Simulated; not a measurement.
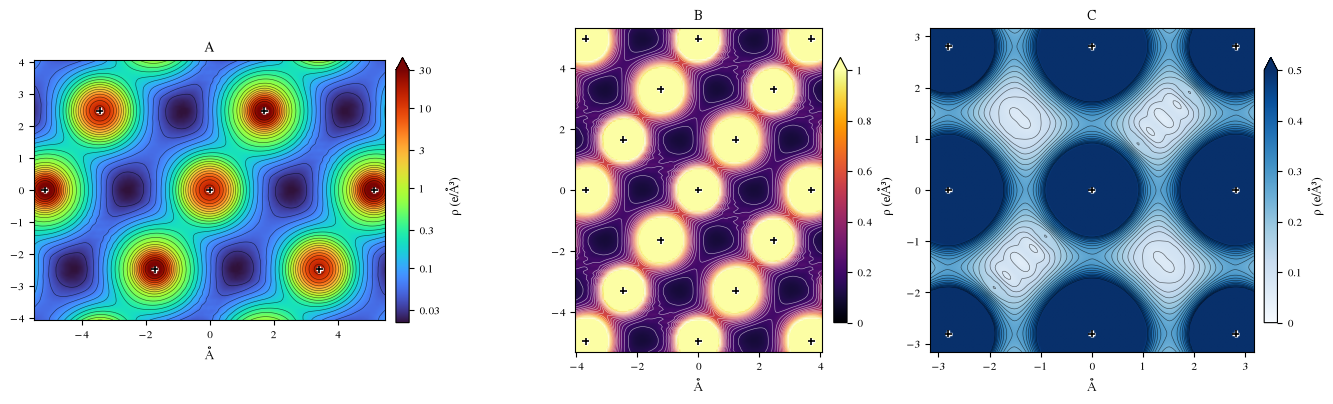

The valence pseudo-density of 3 systems, each on a plane through atoms (crosses mark nuclei in the plane).

All numbers below come from DFT, HSE06, plane waves, PAW.

System 1: GaN, the (110) plane of the conventional cell. Space group R-3m; started from the rocksalt prototype, which need not be the ambient phase; changed on purpose from its base cell (epitaxial 111 strain -4.0%); computed pressure about 18 GPa in this cell.

```
CELL_PARAMETERS angstrom
2.02417 0.00000 -2.02417
-2.02417 2.02417 0.00000
4.27353 4.27353 4.27353
ATOMIC_POSITIONS crystal
Ga 0.00000 0.00000 0.00000
Ga 0.66667 0.33333 0.33333
Ga 0.33333 0.66667 0.66667
N 0.33333 0.66667 0.16667
N 0.00000 0.00000 0.50000
N 0.66667 0.33333 0.83333
```

System 2: GeSe, the (001) plane of the conventional cell. Space group Fm-3m; started from the rocksalt prototype, which need not be the ambient phase.

System 3: SnSe, the (110) plane of the conventional cell. Space group R-3m; started from the rocksalt prototype, which need not be the ambient phase; changed on purpose from its base cell (epitaxial 111 strain +1.0%).

```yaml
crystal:
  lattice:
    - [3.03213, 0.00000, -3.03213]
    - [-3.03213, 3.03213, 0.00000]
    - [5.93916, 5.93916, 5.93916]
  atoms:
    - { symbol: Sn, position: [0.00000, 0.00000, 0.00000] }
    - { symbol: Sn, position: [0.66667, 0.33333, 0.33333] }
    - { symbol: Sn, position: [0.33333, 0.66667, 0.66667] }
    - { symbol: Se, position: [0.33333, 0.66667, 0.16667] }
    - { symbol: Se, position: [0.00000, 0.00000, 0.50000] }
    - { symbol: Se, position: [0.66667, 0.33333, 0.83333] }
```

Which map belongs to which system?

Panel A is system 3, SnSe: the plane holds Sn and Se. Sn–Se (3.01 Å): ρ at the midpoint is about 0.23 e/Å³. Panel B is system 1, GaN: the plane holds Ga and N. Ga–N (2.06 Å): ρ is about 0.57 e/Å³ halfway. Panel C is system 2, GeSe: the plane holds Ge and Se. Ge–Se (2.81 Å): the density is about 0.28 e/Å³ at the midpoint.

Run times: 3 timed runs behind this (HSE06 single point; inputs of 2 atoms) needed 31 to 65 s of wall time each, on one NVIDIA H100 GPU, with 2 threads of AMD EPYC 7R13 (Zen 3). The hosts were shared, and the program was a development build.
